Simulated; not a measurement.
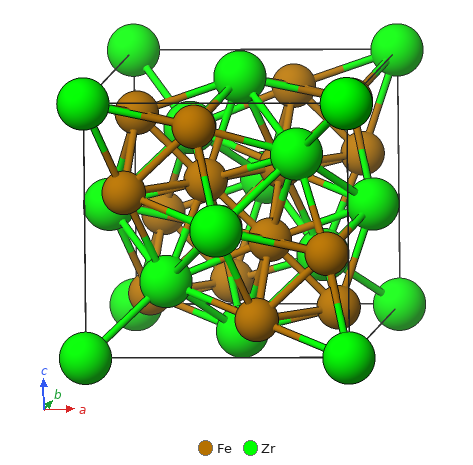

Structure drawing (ball-and-stick), viewed slightly off an axis. The drawn cell (a repeat of the simulation cell) is drawn as a box. Cell: a = 6.81 Å, b = 7.07 Å, c = 6.65 Å, α = 93.14°, β = 87.67°, γ = 90.75°.

This is a known structure type with the cell strained and the atoms shaken on purpose, not relaxed. A calculation with the program used it as input.

In words:

Chemical formula ZrFe$_{2}$. The space group is P1: only translations remain. It is a distorted form of a face-centred cubic structure, space group Fd-3m (No. 227) within 0.60 Å: cubic Laves phase (C15, MgCu₂ type). Atoms per cell: 24 (8 Zr, 16 Fe).

Theory: DFT, PAW plane waves, LDA. Numerical settings: a 420 eV plane-wave basis, k-points about 0.33 Å⁻¹ apart, Fermi-Dirac smearing of 0.1 eV, spinor wavefunctions.

Which atoms carry magnetic moments in this run, and how do they order?

The state reached is ferromagnetic. Sizes: Fe 0.8 to 1.1 μB; net moment 3.4 μB in the run's cell of 6 atoms.

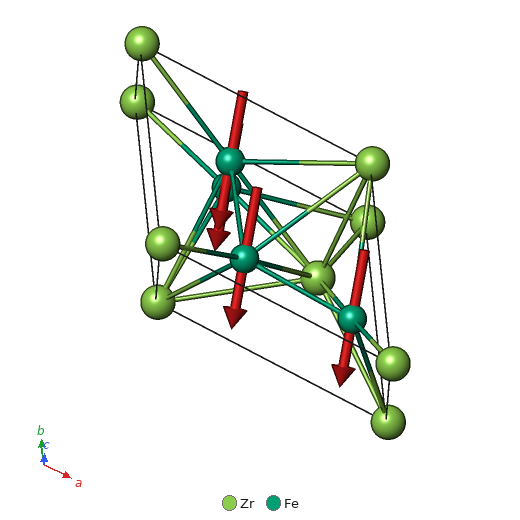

Site moments above 0.25 μB as arrows, small induced ones on non-metal atoms left out (red along the largest or up, blue against, purple across). The run's cell of 6 atoms is drawn in a reduced setting, so axes and origin can differ from the first picture.

Is it conducting or gapped at this level?

A metal: bands cross the Fermi level.

How are the electrons shared out in a Bader analysis?

Zr +1.18 e; Fe -0.65 to -0.55 e.

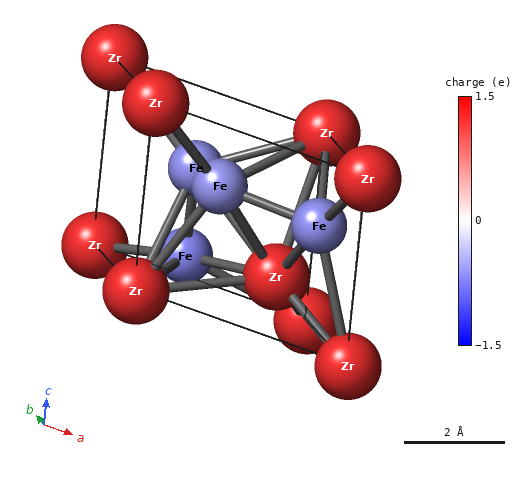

The atoms coloured by those charges. The run's cell of 6 atoms is drawn in a reduced setting, so axes and origin can differ from the first picture.

Are forces and stress small enough to call this relaxed?

No. The largest force is 1.06 eV/Å, on Fe. The pressure is -2.1 GPa. The stress isn't hydrostatic: its largest component is 5.4 GPa in size.

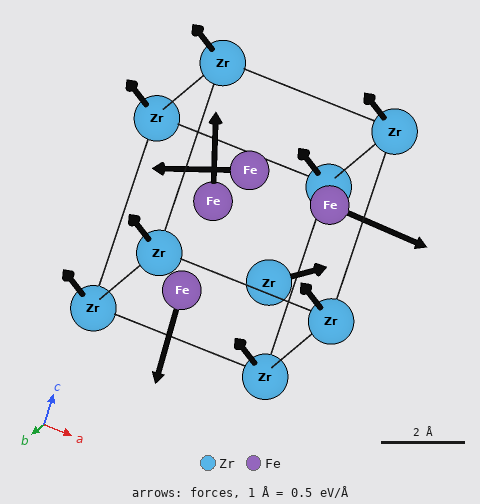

The forces as arrows. The run's cell of 6 atoms is drawn in a reduced setting, so axes and origin can differ from the first picture.

Cost: the run behind this (6 atoms in its input) took 2.4 min on 2 threads (processor not recorded). The program was a development build.
